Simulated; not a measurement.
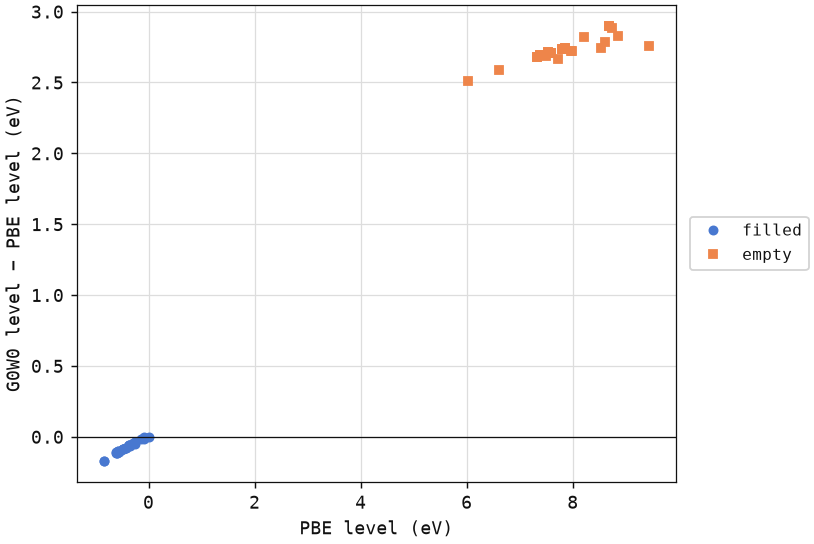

Change of each level from PBE to G0W0 against its PBE energy, both sets counted from their own valence top.

System: wurtzite LiCl, space group P6_3mc, 4 atoms in the cell, relaxed with r2SCAN; a = 3.894 Å, c = 6.224 Å (hexagonal axes). Starting point: PBE, built-in PAW set, no spin polarisation, no spin-orbit coupling, 6×6×2 k mesh, 420 eV cutoff, fixed occupations. Many-body step: G0W0 with empty bands 132, screening cutoff 80 eV and frequency treatment contour deformation.

Q: What does G0W0 do to the gap?

A: Over the k points that were corrected, the smallest gap goes from 6.02 eV in PBE (direct at Γ) to 8.53 eV in G0W0 (direct at Γ), a change of +2.51 eV (+42 %).

Q: Is the correction a rigid shift of the empty levels?

A: Counted from the valence top, the lowest empty level moves by +2.51 eV at Γ, +2.68 eV at A and +2.69 eV at L; over the 14 points that were corrected the shifts run from +2.51 to +2.89 eV: a spread of 0.38 eV on a mean of 2.70 eV, so one scissor shift describes this level only roughly. The top filled level also moves against the valence top, by −0.17 eV at K.

Q: What are the quasiparticle weights at the band edges?

A: The quasiparticle weight (renormalisation factor) lies between 0.81 and 0.86 for the top filled and first empty levels.

| k point | PBE direct gap (eV) | G0W0 direct gap (eV) |
| --- | --- | --- |
| Γ | 6.02 | 8.53 |
| A | 7.59 | 10.30 |
| L | 7.98 | 10.79 |

The k mesh is coarse (spacing up to 0.50 Å⁻¹), so the values aren't converged. The usual form of LiCl is rocksalt. Bands, cutoffs and mesh are finite, so these values aren't at the basis limit.

The run behind this (4 atoms in its input) took 27 s of wall time on 2 threads of Intel Xeon 6975P-C (Granite Rapids), with a peak memory of 0.49 GiB. Launch command: `dft run input.yaml --threads 2 --pin off --max-ram 3686MiB --backend cpu --events-out ev --progress --plain --runs-dir out`. The host was shared, and the program was a development build.
